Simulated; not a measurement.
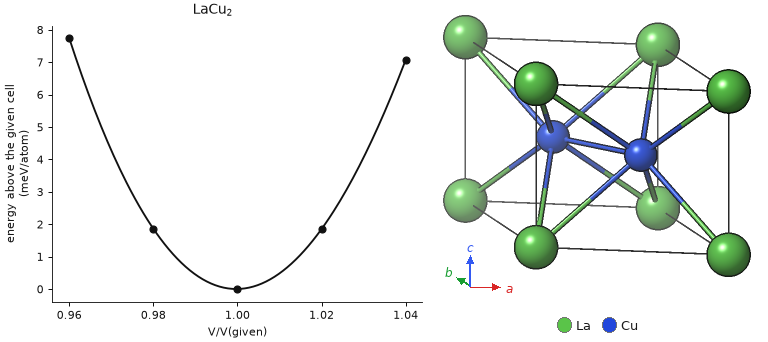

Caption: Energy above the given cell against V/V(given) for LaCu₂, space group P6/mmm (No. 191) (cell built by us, not taken from a database). The conventional cell is drawn beside the plot.

V(given) is 19.71 Å³/atom.

The energy above the given cell is 7.74 meV/atom at V/V(given) 0.96 and 7.07 meV/atom at 1.04; the lowest computed point is at V/V(given) 1.00 (0.00 meV/atom). The bulk modulus is 75.1 GPa. The bulk modulus pressure slope is 3.32. The gap on the k mesh is 0 eV.

Computed with an electronic-structure code: plane-wave density functional theory, PAW datasets, Gaussian smearing 0.05 eV: equation of state, the given zero-pressure cell scaled in volume with shape and atoms relaxed. Level: PBEsol, no spin polarisation. The state reached is without moments.

exact exchange fraction 0; fraction rule fixed; exchange screening 0 1/Å; wave cutoff 420 eV; k mesh 8×8×6.

Cell as given: a = 4.285 Å, b = 4.285 Å, c = 3.719 Å, α = 90.00°, β = 90.00°, γ = 120.00°; 3 atoms.

Keep in mind: no spin-orbit coupling, which matters for these elements.

Time and hardware: 5 of the runs behind this (PBEsol fixed-volume relaxation; inputs of 3 atoms) took 4.4 to 5.8 s of wall time each (median 5.7 s), on 4 threads of Arm Neoverse V1. The hosts were shared, so the times are rough. The program was a development build.
